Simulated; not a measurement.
Run report: ZnSe, band-structure calculation

System: ZnSe (F-43m, 2 atoms in the cell).
Method: DFT, PBE with spin-orbit coupling, plane waves, PAW.

The structure was built on a prototype by a generator. The geometry comes from this level: r2SCAN.

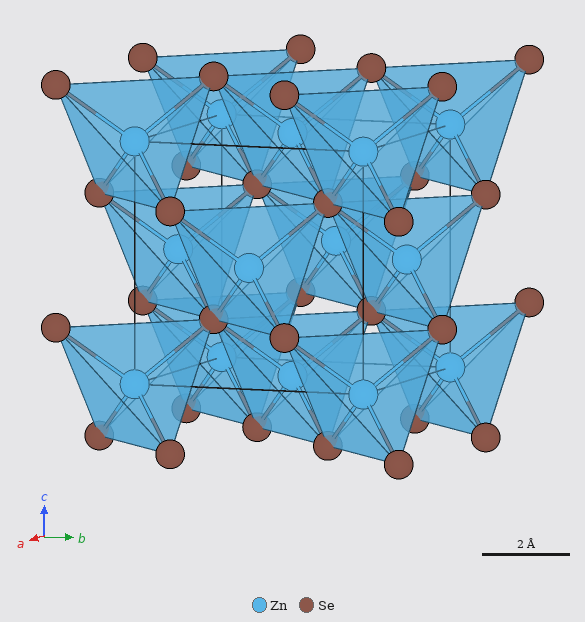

**Figure 1.** The structure as given in the input (polyhedral view of the cell 4 times as large as that of the calculation, set on its symmetry axes, seen slightly off an axis; polyhedra are completed across the faces of the cell).

Key numbers:

- outcome: converged
- space group (tolerance 0.01 Å): F-43m (216)
- electrons treated: 28
- free energy: −8789.7564 eV
- Fermi energy: 7.516 eV
- gap on the k-point mesh: 1.17 eV
- net moment of the cell: 0.00 μB
- integrated absolute moment: 0.00 μB
- pressure: 2.20 GPa
- largest force (length of the vector): under 0.001 eV/Å
- hardware: 2 threads of an x86-64 CPU, shared host
- wall time: 6.5 s (CPU time 12 s)
- peak memory: 0.6 GiB

The input:
```yaml
crystal:
  lattice:
    - [0.0, 2.8324206784, 2.8324206784]
    - [2.8324206784, 0.0, 2.8324206784]
    - [2.8324206784, 2.8324206784, 0.0]
  atoms:
    - { symbol: Zn, position: [0.0, 0.0, 0.0] }
    - { symbol: Se, position: [0.25, 0.25, 0.25] }
kpoints:
  mp_grid: { grid: [8, 8, 8] }
  band_path:
    path:
      - [0.0, 0.0, 0.0]
      - [-0.5, -0.5, 0.0]
      - [-0.375, -0.375, 0.25]
      - [-0.375, 0.0, 0.375]
      - [0.0, 0.0, 0.5]
      - [-0.5, -0.25, 0.25]
    npoints: 1
hamiltonian:
  xc: pbe
scf:
  occupations: { method: fermi_dirac, width: 0.02 }
  n_extra_bands: 8
magnetization:
  noncollinear: true
  spin_orbit: true
output:
  forces: true
  stress: true
  eigenvalues: true
```

Launch command:
```bash
dft run input.yaml --threads 2 --pin off --max-ram 2211MiB --backend cpu --events-out ev --progress --plain --runs-dir out
```

Log:
```
scf.n_extra_bands = 8 over 28 filled bands (N_el = 28.0): the run solves 36 bands
Engine: dft, x86_64-unknown-linux-gnu
Pseudopotentials: kind: paw_fr
Pseudopotential: Zn, paw_fr, valence charge 12, recommended cutoff 420 eV (normal), Zn.paw#standard-fr
Pseudopotential: Se, paw_fr, valence charge 16, recommended cutoff 420 eV (normal), Se.paw#standard-fr
Functional definition: PBE
  parameter kappa = 0.804
  parameter beta = 0.06672455060314922
  exchange = pbe_x(kappa = kappa, mu = beta*pi^2/3)
  correlation = pbe_c(beta = beta)
non-collinear run that drives no moment, with spin-orbit: no starting moment large enough to seed its density (crystal.atoms[].spin), no starting occupations that ask for one, no magnetisation constraint and no magnetic field, so the semilocal B_xc is pinned to zero
Crystal: 2 atoms, lattice volume = 45.447 Å³
Basis set: ecut = 420 eV, 893 PW (Γ), exchange–correlation on 54×54×54 points (8 copies of the dense FFT grid, shifted against one another)
Bands: 36, of which v1, the nominal top of the filled ones, is band 28 counted from 1 (27 counted from 0)
Symmetry: 24 space group operations + 24 with time reversal
Magnetic group: BNS 216.75 (UNI 1577), of the structure as read, at distance tolerance 3.6e-5 Å
k-points: 29 of 512 (time reversal used)
Projection manifold: j_resolved (fully-relativistic pseudo-atomic orbitals)
Non-local potential: Zn, projectors of the file, l = 0: 2, l = 1: 4, l = 2: 6, l = 3: 2
Non-local potential: Se, projectors of the file, l = 0: 2, l = 1: 4, l = 2: 6, l = 3: 2
PAW form: soft (Blöchl's): semilocal exchange-correlation on the pseudo side does not see the compensation charge
PAW one-centre angular grid: Zn, 590 points (default); XC on 64 Gauss nodes
PAW one-centre angular grid: Se, 590 points (default); XC on 96 Gauss nodes
Initial density: superposition of atomic densities (chi_scale 0.1, normalization cell, long waves kept (reshape's long-wave potential 0.00 eV rms))
Initial wavefunctions: pseudopotential atomic-orbital guess
Functional: x = pbe(κ = 0.804, μ = 0.2195149727645171), c = pbe(β = 0.06672455060314922)
SCF iter   1: F=—  HF=-8790.079803 eV  |F-HF|=—  |Δ(HF+E_count)|=         —  Δρ=5.60e-2  dr2=9.05e-1  dr2_m=0.00e0 (ungated)  ethr=3.10e-3  |M|=0.00e0 ∫|m|=0.00e0 μB  |m|>n=0.0e0 m-floor=0.0e0 τ_xc=0.0e0  β_m=0.30  ⟨swp⟩=9.4  Hψ=7005  notcnv=0
preconditioner: auto → none  [insulator: Δε(μ)=1.077 eV  Ē_g=12.864 eV  σ=0.020 eV  W_gap=1.00  n_scr=14 (ndim 8)  ℏωp=23.4 eV  f_vac=0.058  D(μ)=0.00/eV (n_scr^D=0)  ε∞_Penn≈4.3]
SCF iter   2: F=—  HF=-8789.807412 eV  |F-HF|=—  |Δ(HF+E_count)|=   2.72e-1  Δρ=2.28e-2  dr2=1.34e-1  dr2_m=0.00e0 (ungated)  ethr=3.10e-3  |M|=0.00e0 ∫|m|=0.00e0 μB  |m|>n=0.0e0 m-floor=0.0e0 τ_xc=0.0e0  β_m=0.35  ⟨swp⟩=2.0  Hψ=1876  notcnv=0  defer=96
SCF iter   3: F=—  HF=-8789.765597 eV  |F-HF|=—  |Δ(HF+E_count)|=   4.18e-2  Δρ=1.22e-2  dr2=3.70e-2  dr2_m=0.00e0 (ungated)  ethr=4.77e-4  |M|=0.00e0 ∫|m|=0.00e0 μB  |m|>n=0.0e0 m-floor=0.0e0 τ_xc=0.0e0  β_m=0.50  ⟨swp⟩=2.0  Hψ=1404  notcnv=0  defer=96
SCF iter   4: F=—  HF=-8789.755946 eV  |F-HF|=—  |Δ(HF+E_count)|=   9.65e-3  Δρ=1.71e-3  dr2=9.05e-4  dr2_m=0.00e0 (ungated)  ethr=1.32e-4  |M|=0.00e0 ∫|m|=0.00e0 μB  |m|>n=0.0e0 m-floor=0.0e0 τ_xc=0.0e0  β_m=0.63  ⟨swp⟩=2.2  Hψ=1568  notcnv=0  defer=100
SCF iter   5: F=—  HF=-8789.756385 eV  |F-HF|=—  |Δ(HF+E_count)|=   4.39e-4  Δρ=3.79e-4  dr2=7.28e-5  dr2_m=0.00e0 (ungated)  ethr=3.23e-6  |M|=0.00e0 ∫|m|=0.00e0 μB  |m|>n=0.0e0 m-floor=0.0e0 τ_xc=0.0e0  β_m=0.65  ⟨swp⟩=2.0  Hψ=1928  notcnv=0  defer=100
SCF iter   6: F=—  HF=-8789.756409 eV  |F-HF|=—  |Δ(HF+E_count)|=   2.39e-5  Δρ=7.38e-5  dr2=1.73e-6  dr2_m=0.00e0 (ungated)  ethr=2.60e-7  |M|=0.00e0 ∫|m|=0.00e0 μB  |m|>n=0.0e0 m-floor=0.0e0 τ_xc=0.0e0  β_m=0.66  ⟨swp⟩=2.0  Hψ=1756  notcnv=0  defer=100
SCF iter   7: F=-8789.756409 eV  HF=-8789.756409 eV  |F-HF|=1.28e-8  |Δ(HF+E_count)|=   3.31e-7  Δρ=1.76e-5  dr2=9.19e-8  dr2_m=0.00e0 (ungated)  ethr=3.57e-10  |M|=0.00e0 ∫|m|=0.00e0 μB  |m|>n=0.0e0 m-floor=0.0e0 τ_xc=0.0e0  ⟨swp⟩=8.2  Hψ=5398  notcnv=0
SCF 1 converged in 7 iterations: F = -8789.756409 eV  dr2 = 9.19e-8
  greatest PAW one-centre occupation: 0.999 electrons in one spin orbital (limit 2), on the Se atom at site 1 (counted from 0), in its partial waves of l = 2
```

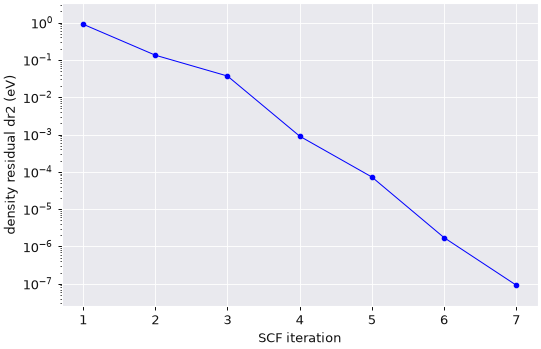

**Figure 2.** Convergence of the self-consistent field: density residual dr2 against the SCF iteration. The residual falls at every step.

```
NSCF: frozen V_eff on 6 k-points
SCF converged after 7 iterations
Magnetization: |M| = 0.0000 μB,  M = (+0.0000, +0.0000, +0.0000) μB
Absolute magnetization: 0.0000 μB (∫|m|)
  site 0: m = (+0.0000, +0.0000, +0.0000) μB, |m| = 0.0000 μB  (R = 1.01 Å)
  site 1: m = (+0.0000, +0.0000, +0.0000) μB, |m| = 0.0000 μB  (R = 1.01 Å)
Free energy (F): -8789.756409 eV
Harris-Foulkes:  -8789.756409 eV  (|F-HF|=1.28e-8)
Internal energy: -8789.756409 eV  (E = F + TS)
E sigma→0 (E₀):  -8789.756409 eV
Fermi energy:    7.515831 eV
--- Per-component energies (eV) ---
  E_band       = -380.903117
  E_kinetic    = 250.264079
  E_local      = -4388.714253  (includes V_loc(G=0)·N_el)
  E_nonlocal   = 18.623908
  E_hartree    = 2033.808246
  E_xc         = -241.561651
  E_vxc        = -150.367814  (∫ρ·V_xc dr)
  E_paw        = -3739.907964  (= ΣΔE_a)
  E_vpaw       = -178.317170  (= ΣTr[D̂ρ^β])
  E_aug_tail   = -0.000894  (compensation charges beyond the density's cutoff)
  E_ewald      = -2722.267880
  E_smearing   = -0.000000  (= −TS)
  E_closure    = -0.000000  (closes the sum)
  Σ components = -8789.756409   (vs F -8789.756409, Δ=0.00e0)
--- Forces (eV/Å), atoms counted from 1 ---
  atom   1  Zn     0.00000000    -0.00000000     0.00000000
  atom   2  Se    -0.00000000     0.00000000    -0.00000000
  max |Σ_I F_I| component: 1.48e-16 eV/Å
--- Stress (GPa, compression-positive) ---
        2.204597       0.000000      -0.000000
        0.000000       2.204597       0.000000
       -0.000000       0.000000       2.204597
  P = ⅓ Tr σ = 2.2046 GPa (22.046 kbar)
--- Band table (eV; the first three rows and the last of 29) ---
  k-point 0: bands = ["-40.5779", "-40.5779", "-40.5779", "-40.5779", "-39.6864", "-39.6864", "-39.6836", "-39.6836", "-39.6836", "-39.6836", "-6.4702", "-6.4702", "0.1420", "0.1420", "0.1420", "0.1420", "0.3619", "0.3619", "0.6820", "0.6820", "0.6820", "0.6820", "6.5422", "6.5422", "6.9244", "6.9244", "6.9244", "6.9244", "8.0934", "8.0934", "12.5101", "12.5101", "12.6562", "12.6562", "12.6562", "12.6562"]
  k-point 1: bands = ["-40.5779", "-40.5779", "-40.5779", "-40.5779", "-39.6864", "-39.6864", "-39.6836", "-39.6836", "-39.6836", "-39.6836", "-6.3693", "-6.3693", "0.1386", "0.1561", "0.1561", "0.1637", "0.3752", "0.3752", "0.6727", "0.6754", "0.6754", "0.7030", "5.4644", "5.4644", "6.5327", "6.5327", "6.7641", "6.7739", "9.0804", "9.0804", "12.5427", "12.5427", "12.8171", "12.8171", "12.9115", "12.9137"]
  k-point 2: bands = ["-40.5779", "-40.5779", "-40.5778", "-40.5778", "-39.6863", "-39.6863", "-39.6836", "-39.6836", "-39.6835", "-39.6835", "-6.1071", "-6.1071", "0.1514", "0.1879", "0.2144", "0.2144", "0.4168", "0.4168", "0.6655", "0.6655", "0.6846", "0.7289", "3.7474", "3.7474", "6.2013", "6.2013", "6.4314", "6.4449", "9.5509", "9.5509", "13.1919", "13.1919", "13.2868", "13.2892", "13.3687", "13.3687"]
  k-point 28: bands = ["-40.5778", "-40.5778", "-40.5778", "-40.5778", "-39.6862", "-39.6861", "-39.6835", "-39.6835", "-39.6835", "-39.6835", "-5.4058", "-5.4033", "0.2290", "0.3019", "0.3477", "0.4877", "0.5124", "0.6378", "0.6798", "0.7359", "0.9397", "1.0208", "2.0490", "2.1645", "3.9190", "4.0951", "4.1449", "4.1617", "12.1852", "12.2786", "12.3652", "12.4418", "13.7324", "13.8081", "14.4992", "14.5241"]
```

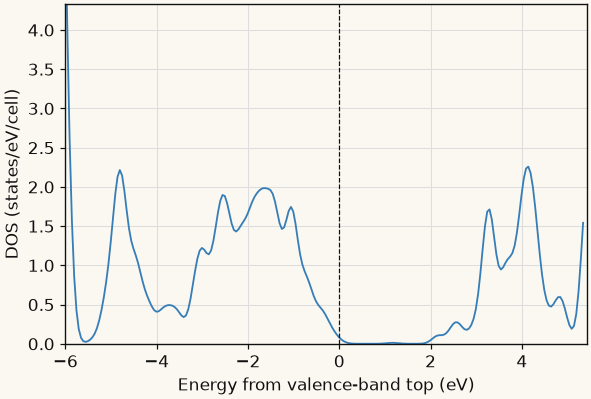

**Figure 3.** Density of states (the curve is built from the levels of the k mesh with Gaussians 0.3 eV wide, which also blur the band edges), with energies from the valence-band top. There is a gap of 1.17 eV on the k-point mesh. Small ripples come from the finite k-point mesh.
